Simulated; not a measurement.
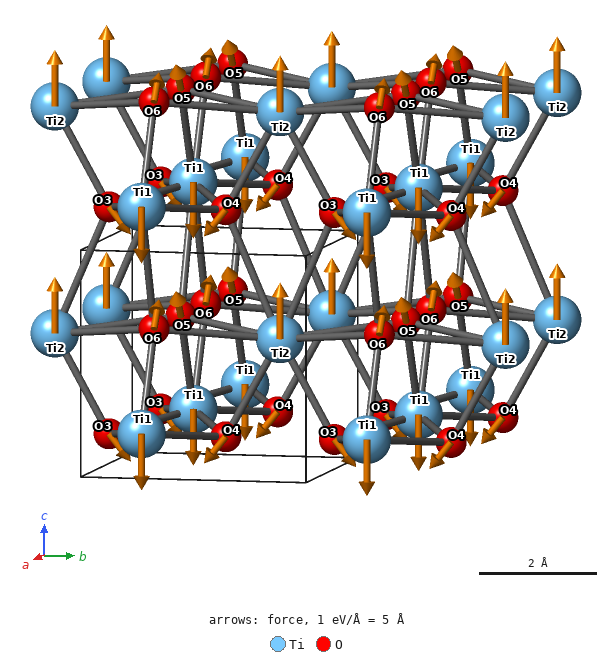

Starting geometry of solid TiO2 (built on the random type) with the computed forces as orange arrows. The picture is a ball-and-stick view of the cell of the calculation, repeated 2 × 2 × 2 with one cell outlined, seen slightly off an axis.

Case: random cell with space group P-4m2 (No. 115).

Level of theory: DFT PBE, scalar-relativistic, plane waves, PAW. (plane-wave cutoff 420 eV; k-point mesh 10 × 10 × 10; occupations gaussian; smearing width 0.1 eV; collinear spin; cell and atoms relaxed; force threshold 0.01 eV/Å; at most 80 steps)

Is this structure relaxed? If not, where do the atoms go?

It isn't relaxed: the largest force vector, on Ti atoms, is 0.20 eV/Å. Measured relative to the changing cell, the final displacements run against the starting forces (cosine between the two patterns −0.64). The largest moves relative to the cell, 0.046 Å, are those of Ti1 and Ti2. Ti1 goes along +c. By element the largest moves are Ti 0.046 Å, O 0.014 Å. The drawn cell changes as follows: a = b 3.971 → 3.885 Å (−2.2 %), c 3.922 → 4.088 Å (+4.2 %); the volume changes by −0.3 %. Among the contacts that change: Ti1–O5 2.406 → 2.538 Å, Ti1–Ti2 3.173 → 3.105 Å, Ti1–O3 2.249 → 2.201 Å, Ti1–O5 (another image) 1.963 → 1.976 Å. The space group stays P-4m2 (No. 115). The energy falls by 6.0 meV per atom in 10 accepted moves (14 points after the start). Largest force component: 0.2 eV/Å at the start, 0.00045 eV/Å at the end. The pressure goes from −1.22 to 0.01 GPa. The SCF was repeated 4 times at an unchanged geometry on a basis and grid sized afresh for the cell, which shifted the energy by 0.3 meV per atom at most. The program noted that the starting moments weren't kept.

Timing: the PBE cell relaxation behind this (6 atoms in its input) needed 8.3 min on one thread of Intel Xeon 6975P-C (Granite Rapids), with a peak memory of 0.63 GiB. Command: `dft run input.yaml --threads 1 --pin off --max-ram 2560MiB --backend cpu --events-out ev --progress --plain --runs-dir out`. The host was shared with other jobs. The program was a development build.
